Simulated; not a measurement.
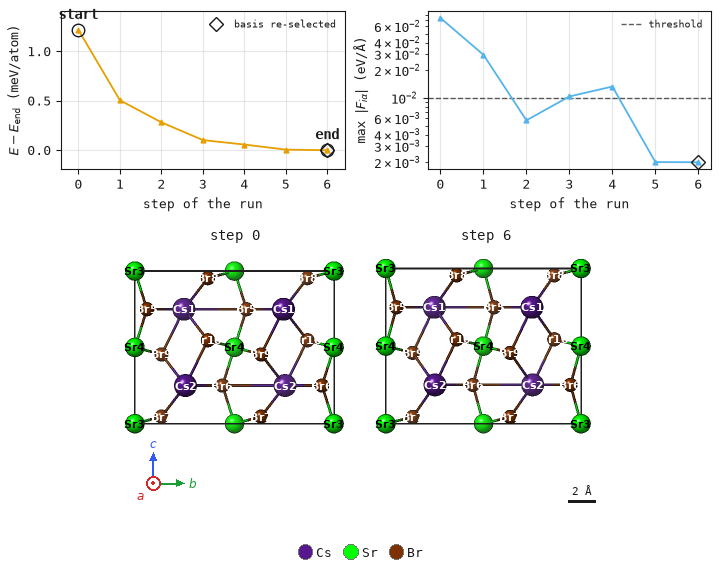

First and last geometry of a relaxation of crystalline CsSrBr3 (built on the NaFeF3-63 type type), with the history of the run. The picture is a ball-and-stick view of the conventional cell (2 times the calculation's cell), seen along the a axis. Lengths and directions refer to the drawn axes.

Computed with DFT, r2SCAN+rVV10, plane waves, PAW.

Input
```yaml
crystal:
  lattice:
    - [2.2444273384, -7.4282269877, 0.0]
    - [2.2444273384, 7.4282269877, 0.0]
    - [0.0, 0.0, 11.389319861]
  atoms:
    - { symbol: Cs, position: [0.2538963802, 0.7461036198, 0.75] }
    - { symbol: Cs, position: [0.7461036198, 0.2538963802, 0.25] }
    - { symbol: Sr, position: [0.0, 0.0, 0.0] }
    - { symbol: Sr, position: [0.0, 0.0, 0.5] }
    - { symbol: Br, position: [0.9396137827, 0.0603862173, 0.75] }
    - { symbol: Br, position: [0.0603862173, 0.9396137827, 0.25] }
    - { symbol: Br, position: [0.3662648871, 0.6337351129, 0.0466032563] }
    - { symbol: Br, position: [0.6337351129, 0.3662648871, 0.9533967437] }
    - { symbol: Br, position: [0.3662648871, 0.6337351129, 0.4533967437] }
    - { symbol: Br, position: [0.6337351129, 0.3662648871, 0.5466032563] }
kpoints:
  mp_grid: { grid: [6, 6, 2] }
hamiltonian:
  xc: r2scan
  dispersion: rvv10
scf:
  occupations: { method: fermi_dirac, width: 0.03 }
relax:
  f_tol: 0.01
  cell: {}
  max_steps: 120
output:
  write_density: true
  write_potential: true
  elf: true
  volumetric_format: npy
```

Command:
```bash
dft run input.yaml --threads 4 --pin off --max-ram 4608MiB --backend cpu --events-out ev --progress --plain --runs-dir out
```

Question: What do the curves and the structures tell?

Answer: It converged. Over 5 accepted moves (6 points after the start) the energy falls by 1.2 meV per atom. The largest force component goes from 0.074 to 0.002 eV/Å. The pressure goes from 0.26 to 0.00 GPa. The SCF was repeated once at an unchanged geometry on a basis and grid sized afresh for the cell, which shifted the energy by less than 0.05 meV per atom at most. The largest moves relative to the cell, 0.089 Å, are those of Br5 and Br6. Br5 goes along −b. By element the largest moves are Br 0.089 Å, Cs 0.031 Å. Sr stays in place. The drawn cell changes at constant volume: a 4.489 → 4.507 Å (+0.4 %), b 14.856 → 14.558 Å (−2.0 %), c 11.389 → 11.579 Å (+1.7 %). Near-neighbour distances that change, for instance: Cs1–Br5 4.669 → 4.455 Å, Cs1–Br5 (another image) 3.557 → 3.613 Å, Sr3–Br5 2.985 → 3.001 Å, Sr3–Br7 3.044 → 3.055 Å. Among the angles between lasting bonds that change: Sr3–Br5–Sr4 145.0° → 149.5°, Cs1–Br8–Cs2 110.4° → 113.1°, Cs1–Br8–Sr3 151.0° → 148.8°. The space group stays Cmcm (No. 63).

Time and hardware: the r2SCAN+rVV10 relaxation behind this (10 atoms in its input) took 3 min of wall time on 4 threads of Arm Neoverse V2, with a peak memory of 2.9 GiB. The host was shared, so the time is rough. The program was a development build.
